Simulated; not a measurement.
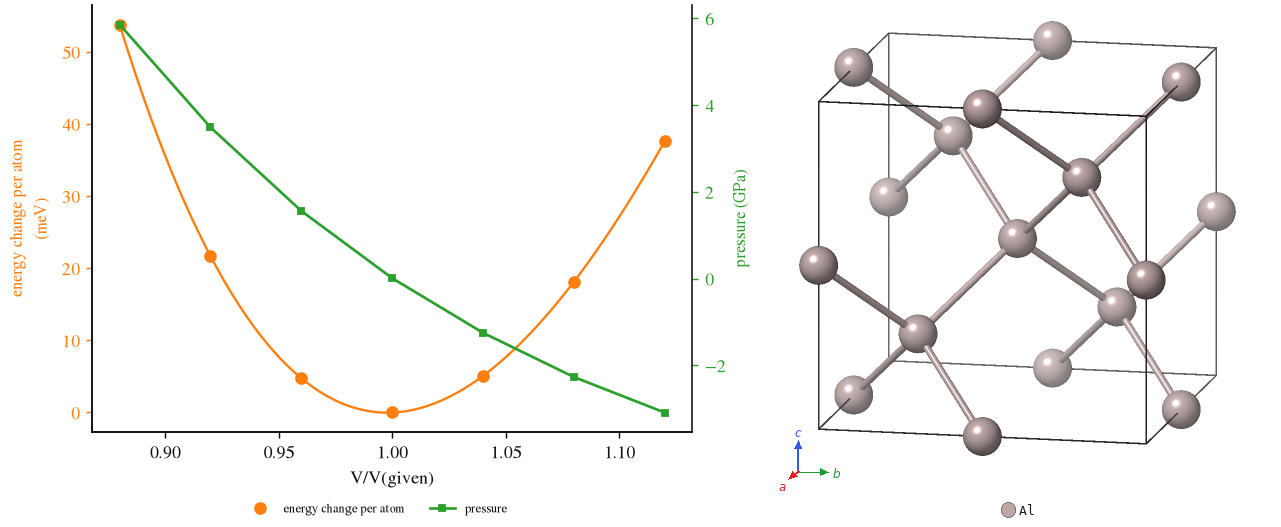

Plotted: energy change per atom and pressure against V/V(given) for Al, space group Fd-3m (No. 227). The conventional cell is drawn beside the plot.

Structure:
```cif
data_structure
_symmetry_space_group_name_H-M 'P 1'
_symmetry_Int_Tables_number 1
_cell_length_a 4.3116
_cell_length_b 4.3116
_cell_length_c 4.3116
_cell_angle_alpha 60.000
_cell_angle_beta 60.000
_cell_angle_gamma 60.000
_cell_volume 56.67
loop_
_atom_site_label
_atom_site_type_symbol
_atom_site_fract_x
_atom_site_fract_y
_atom_site_fract_z
_atom_site_occupancy
Al1 Al 0.12500 0.12500 0.12500 1
Al2 Al 0.87500 0.87500 0.87500 1
```

Calculation: plane-wave DFT, scalar-relativistic PAW made under PBE with cores redone for the functional, no dispersion; the given relaxed cell is scaled uniformly, energy at zero smearing counts from the unscaled cell, pressure at the given Fermi-Dirac smearing is positive in compression. Level: RPBE, no spin polarisation.

```json
{"setting": "wave cutoff", "value": "420 eV"}
{"setting": "smearing width", "value": "0.1 eV"}
{"setting": "k mesh", "value": "10×10×10"}
```

V(given) is 28.34 Å³/atom.

Question: Give the fitted equation-of-state parameters.

Answer: A third-order Birch–Murnaghan fit gives V0 = 28.28 Å³/atom, B0 = 35 GPa and B′ = 4.3.

Question: How does the pressure vary with V/V(given)?

Answer: It falls from 5.86 GPa at V/V(given) 0.88 to −3.09 GPa at 1.12, and changes sign near 1.00.

The computed values:

```tsv
V/V(given)	energy change per atom (meV)	pressure (GPa)
0.88	53.80	5.86
0.92	21.69	3.49
0.96	4.74	1.56
1.00	0.00	0.01
1.04	5.09	-1.25
1.08	18.14	-2.27
1.12	37.66	-3.09
```

Run times: 7 timed runs behind this (RPBE equation of state; inputs of 2 atoms) took 0.59 to 1.4 s of wall time each (median 0.82 s), on 2 threads (processor not recorded). The program was a development build.
